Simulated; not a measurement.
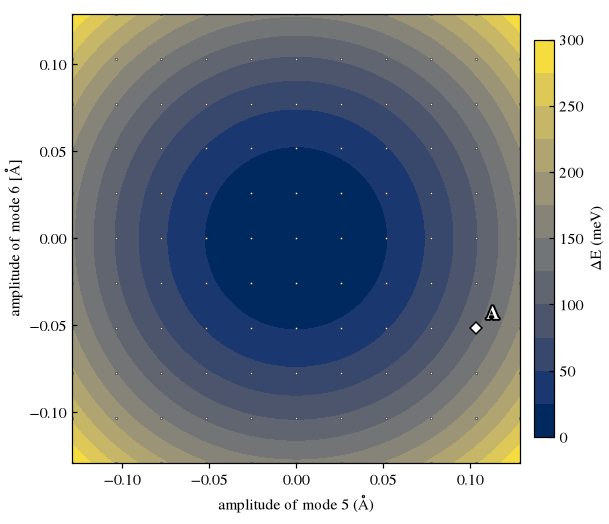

ThSb (Fm-3m, No. 225; 2 atoms in the cell). The energy is mapped over two normal modes frozen in (zone-centre modes of the 2-atom cell of this scan). First axis: amplitude of mode 5 (162 cm⁻¹), largest displacement. Second axis: amplitude of mode 6 (162 cm⁻¹), largest displacement. Nothing is relaxed (the cell and all other modes fixed). The scan uses an 11 × 11 grid; 21 points were computed and 100 follow by symmetry. Points are written as (first, second). Energies are in meV per cell, from the lowest grid point. The calculation used an electronic-structure code, DFT PBEsol, scalar-relativistic, plane waves, PAW. Settings: cutoff 420 eV, k-mesh 12×12×12, gaussian smearing 0.15 eV, no spin polarisation.

In the figure: filled contours, dots at the grid points, the point A. Between grid points the surface is interpolated.

> Which way does the force act at A, and how strong is it?

A, at (0.103 Å, −0.052 Å), is not a stationary point. The computed force is 1900 meV for each Å towards smaller values of the first coordinate and 900 meV for each Å towards larger values of the second coordinate.

Cost: the run behind this (2 atoms in its input) took 6.5 min of wall time on 2 threads of Arm Neoverse V1. Command: `dft run input.yaml --threads 2 --pin off --max-ram 5120MiB --backend cpu --events-out ev --progress --plain --runs-dir out`. The host was shared, so the time is rough. The program was a development build.
